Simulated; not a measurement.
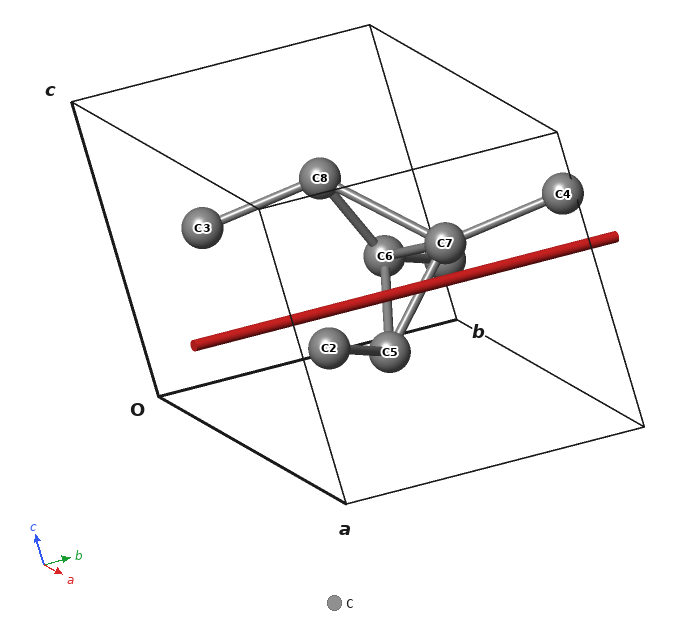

For C, coordinates from a relaxation with DFT PBE, scalar-relativistic, plane waves, PAW; the starting structure was generated, so it need not be a known form of this composition: the coloured rod is the axis of a symmetry operation of the crystal. All values are computed from the atomic coordinates in the standard setting (tolerance 0.002 Å).

a = 4.047 Å, b = 4.322 Å, c = 3.705 Å, α = 90.00°, β = 120.50°, γ = 90.00°.

| atom | x | y | z |
| --- | --- | --- | --- |
| C1 | 0.0594 | 0.9898 | 0.2273 |
| C2 | 0.7928 | 0.1911 | 0.4026 |
| C3 | 0.2072 | 0.1911 | 0.5974 |
| C4 | 0.9406 | 0.9898 | 0.7727 |
| C5 | 0.5594 | 0.4898 | 0.2273 |
| C6 | 0.2928 | 0.6911 | 0.4026 |
| C7 | 0.7072 | 0.6911 | 0.5974 |
| C8 | 0.4406 | 0.4898 | 0.7727 |

Take the operation x, y, z → −x+3/2, y+1/2, −z+1.

**What kind of operation is it, and where does it lie?**

It is a 2₁ screw rotation with translation (0, 1/2, 0), about the line along [0 1 0] through (3/4, 1/2, 1/2).

**Onto which atom does it carry each atom (up to whole multiples of a, b and c)?**

C1 → C8, C2 → C7, C3 → C6, C4 → C5, C5 → C4, C6 → C3, C7 → C2, C8 → C1.

Timing: the PBE cell relaxation behind this (4 atoms in its input) needed 26 s of wall time on one thread of Intel Xeon 6975P-C (Granite Rapids), with a peak memory of 0.6 GiB. Launch command: `dft run input.yaml --threads 1 --pin off --max-ram 2560MiB --backend cpu --events-out ev --progress --plain --runs-dir out`. The host was shared, so the time is rough. The program was a development build.
